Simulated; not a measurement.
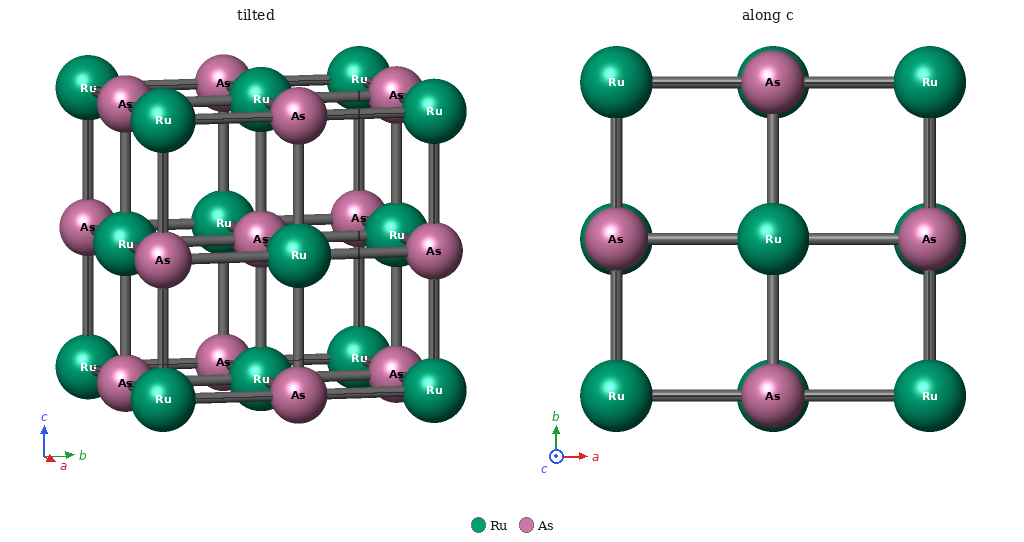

An orthographic ball-and-stick view of the structure, slightly off an axis and along the c axis. The lines enclose the conventional unit cell; boundary atoms appear with their images. Cell: a = 5.17 Å, b = 5.17 Å, c = 5.17 Å, α = 90.00°, β = 90.00°, γ = 90.00°.

The model is a generated cell, made by putting these elements into a known structure type (the compound may or may not exist in this form); its atoms and cell weren't optimised. It was run through an electronic-structure code as a DFT input.

### Give a description of the structure.

Composition: AsRu. Symmetry: Fm-3m (No. 225), face-centred cubic lattice. Prototype: rock salt (NaCl type). With Z = 4, the cell contains 4 As, 4 Ru. The Ru atoms are each bonded to six As in an octahedral arrangement at about 2.6 Å. Each As atom has six Ru in an octahedral arrangement at about 2.6 Å around it. The bonds build a three-dimensional framework.

Results below were computed with DFT, PAW plane waves, PBE; the settings were plane waves to 420 eV, k-points about 0.34 Å⁻¹ apart, Fermi-Dirac smearing of 0.014 eV, collinear spins.

### Which atoms carry magnetic moments in this run, and how do they order?

The state reached is ferromagnetic. Sizes: Ru 0.3 μB; net moment 0.7 μB in the run's cell of 4 atoms.

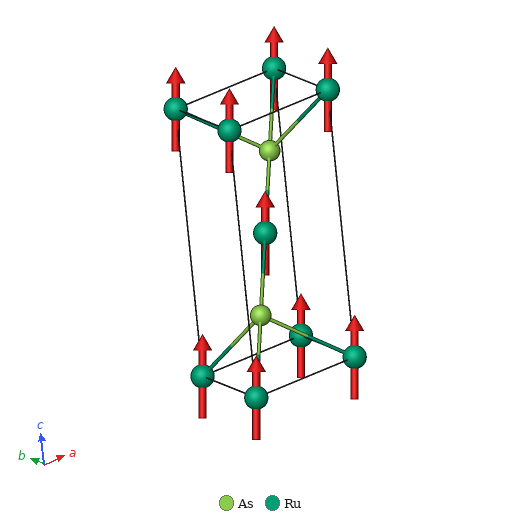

Site moments above 0.25 μB as arrows, small induced ones on non-metal atoms left out (red along the largest or up, blue against, purple across). The run's cell of 4 atoms is drawn in a reduced setting, so axes and origin can differ from the first picture.

### What is the electronic character?

No gap: in this calculation bands cross the Fermi level.

### State the Bader charges by element.

As -0.13 e; Ru +0.13 e.

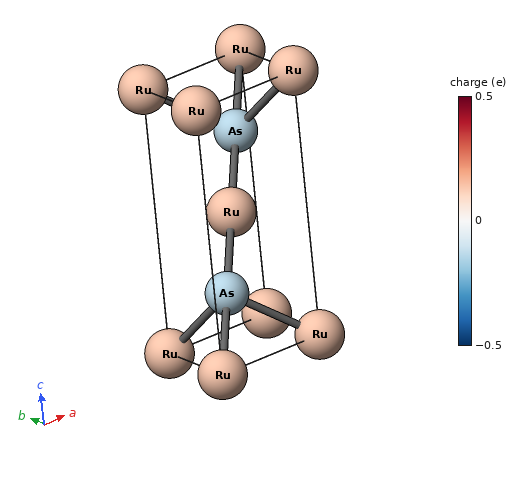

The atoms coloured by those charges. The run's cell of 4 atoms is drawn in a reduced setting, so axes and origin can differ from the first picture.

### Do the forces and the stress vanish for this geometry?

No. All forces vanish to within 0.01 eV/Å. The pressure is -8.4 GPa, so the cell would contract.

Cost: the run behind this (4 atoms in its input) needed 60 s of wall time on one thread (processor not recorded). The program was a development build.
